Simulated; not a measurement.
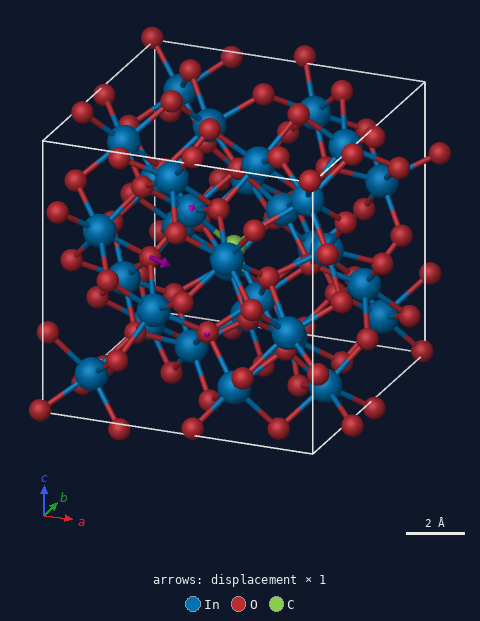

This is a relaxation of a defect cell of composition In$_{32}$O$_{47}$C (cell charge +1). The starting structure is drawn; purple arrows show the displacements, at their true length.

The picture is a ball-and-stick view of the cell of the calculation (origin shifted), seen from a free direction.

Theory: DFT, PBEsol, PAW, plane waves. (plane-wave cutoff 420 eV; k-point mesh 1 × 1 × 1; mesh shifted by (0.25, 0.25, 0.25); collinear spin; atoms relaxed in a fixed cell; force threshold 0.03 eV/Å; at most 80 steps)

What did the optimiser do to the structure, and how much energy did it gain?

The largest move is that of the C atom, 0.97 Å along [−2 −2 −1]. By element the largest moves are C 0.97 Å, O 0.87 Å, In 0.27 Å. The cell doesn't change. Among the contacts that change: C–O 3.071 → 1.397 Å, C–In 2.140 → 3.258 Å, In–O 2.211 → 3.196 Å, In–O 2.144 → 2.375 Å. New bonds form, among them: C–O (3.07 → 1.40 Å). Bonds break, among them: C–In (2.14 → 3.26 Å), In–O (2.21 → 3.20 Å). Among the angles between lasting bonds that change: O–In–C 167.3° → 127.8°, O–In–O 164.6° → 137.7°, O–In–C 77.7° → 102.7°. The energy falls by 2.632 eV per cell of the calculation in 16 geometry steps. The largest force component goes from 1.7 to 0.027 eV/Å. Cost: 42 s on 1 × NVIDIA GB300 Max-Q with 8 threads of Arm Neoverse-V2, peak memory 2.2 GiB.

Limits of the set-up: the cell is charged, on a uniform background, and energies carry no finite-size correction.
